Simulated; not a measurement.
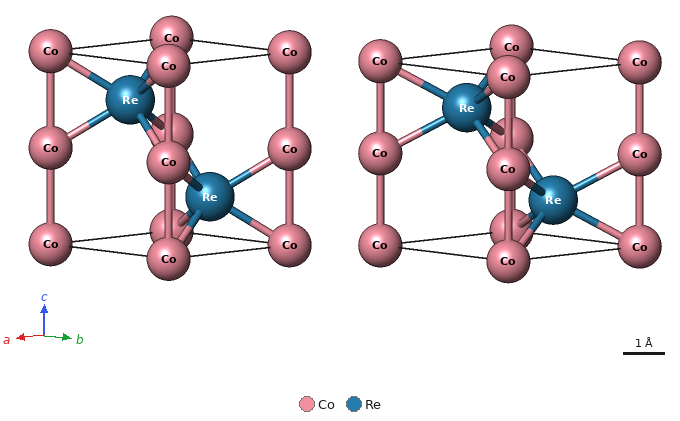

Two geometries of a crystal of CoRe (built on the nickel arsenide_194 type) (coarse preliminary run), drawn at one scale. One is the start of a relaxation, the other its converged end. The picture is a ball-and-stick view of the cell of the calculation, seen from a free direction.

All numbers below come from an electronic-structure code, DFT PBE, scalar-relativistic, plane waves, PAW. (plane-wave cutoff 420 eV; k-point mesh 6 × 6 × 4; occupations gaussian; smearing width 0.1 eV; collinear spin; cell and atoms relaxed; force threshold 0.04 eV/Å; at most 70 steps)

Which one is relaxed?

The right one is the relaxed one. Case: nickel arsenide type (P6_3/mmc, No. 194). The atoms keep their places relative to the cell (all moves are under 0.005 Å). The volume changes by +12.4 %, with a = b 3.426 → 3.719 Å (+8.5 %), c 4.895 → 4.670 Å (−4.6 %). Among the contacts that change: Co–Re 2.326 → 2.444 Å, Co–Co 2.447 → 2.335 Å. Among the angles between lasting bonds that change: Co–Re–Co 63.5° → 57.1°, Co–Re–Co 94.9° → 99.1°. The space group stays P6_3/mmc (No. 194). The energy falls by 299 meV per atom in 4 accepted moves (6 points after the start). All forces vanish by symmetry, so only the cell relaxes. Pressure: 43.10 GPa at the start and 0.11 GPa at the end. At 2 points the geometry stayed and the basis and grid were re-selected for the new cell (energy shift of 7.1 meV per atom at most each time). The program noted that the starting moments weren't kept. Cost: 40 s on 1 thread of Arm Neoverse V2, on a shared host, peak memory 0.38 GiB.
